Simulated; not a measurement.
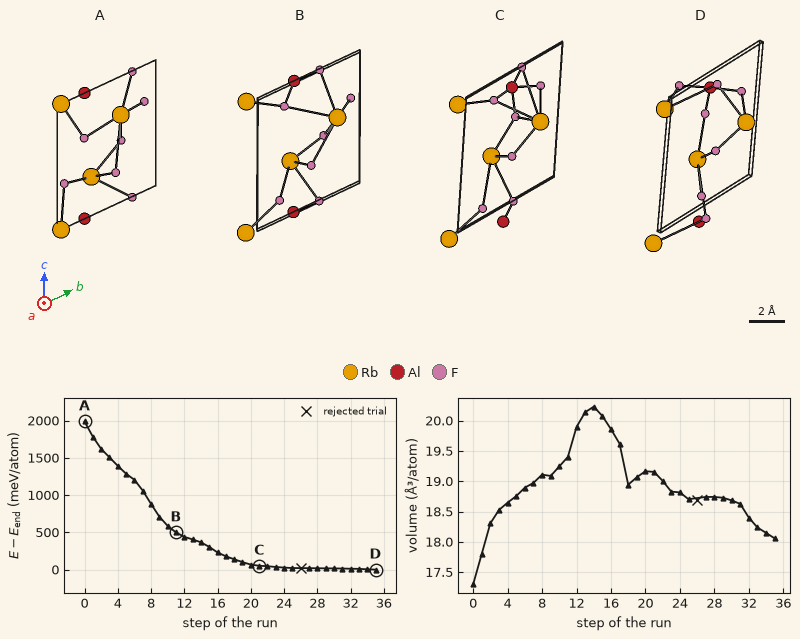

Frames of a relaxation of a crystal of Rb₃AlF₆ (built on the Pr3NF6-1 type type), marked on the history of the run. The picture is a ball-and-stick view of the cell of the calculation, seen along the a axis.

Level of theory: DFT, PBEsol, plane waves, PAW. Settings: plane-wave cutoff 420 eV; k-point mesh 6 × 4 × 4; occupations fermi dirac; smearing width 0.03 eV; no spin polarisation; cell and atoms relaxed; force threshold 0.01 eV/Å; at most 120 steps.

Question: What happens along the run?

Answer: The run was cut off at its time limit before the relaxation converged, so the last structure is only a point on the way. The largest move relative to the cell is that of an F atom, 3.23 Å roughly along [−3 −1 2]. Largest moves by element: F 3.23 Å, Rb 1.76 Å, Al 1.19 Å. The volume changes by +4.4 %, with a 4.211 → 4.653 Å (+10.5 %), b 6.256 → 6.196 Å (−1.0 %), c 7.479 → 7.993 Å (+6.9 %), α 65.8° → 53.8°, β 75.5° → 77.0°, γ 89.7° → 86.3°. Some distances before and after: F–Rb 7.586 → 2.880 Å, F–Rb 2.633 → 5.737 Å, F–Rb 5.486 → 2.778 Å, F–Rb 5.858 → 3.600 Å. New near contacts form, among them: Al–F (2.84 → 1.82 Å), Al–F (3.02 → 1.74 Å), Al–F (3.10 → 1.71 Å), Al–F (3.79 → 1.74 Å). Near contacts open, among them: F–Rb (2.47 → 3.77 Å), F–Rb (2.60 → 4.73 Å), F–Rb (2.63 → 5.74 Å), F–Rb (2.66 → 4.12 Å). Among the angles between lasting bonds that change: F–Rb–F 60.4° → 153.5°, F–Rb–F 169.6° → 93.7°, F–Rb–F 125.9° → 60.6°. The space group stays P1 (No. 1). The energy falls by 1989 meV per atom in 34 accepted moves (35 points after the start). Largest force component: 4 eV/Å at the start, 0.26 eV/Å at the end. Pressure: 6.98 GPa at the start and −0.30 GPa at the end. The line search rejected the trial step at point 26 of the run, counted from 0. From step 0 to 11: an F atom moves most (1.66 Å), volume +12.2 %, energy −1489 meV per atom. From step 11 to 21: the Al atom moves most (1.08 Å), volume −1.3 %, energy −448 meV per atom. From step 21 to 35: an F atom moves most (1.52 Å), volume −5.7 %, energy −51.7 meV per atom.

The PBEsol relaxation behind this (10 atoms in its input) was stopped at its time limit after 5.7 min of wall time on 4 threads of Arm Neoverse V1, with a peak memory of 0.79 GiB. The command was `dft run input.yaml --threads 4 --pin off --max-ram 4608MiB --backend cpu --events-out ev --progress --plain --runs-dir out`. The host was shared with other jobs. The program was a development build.
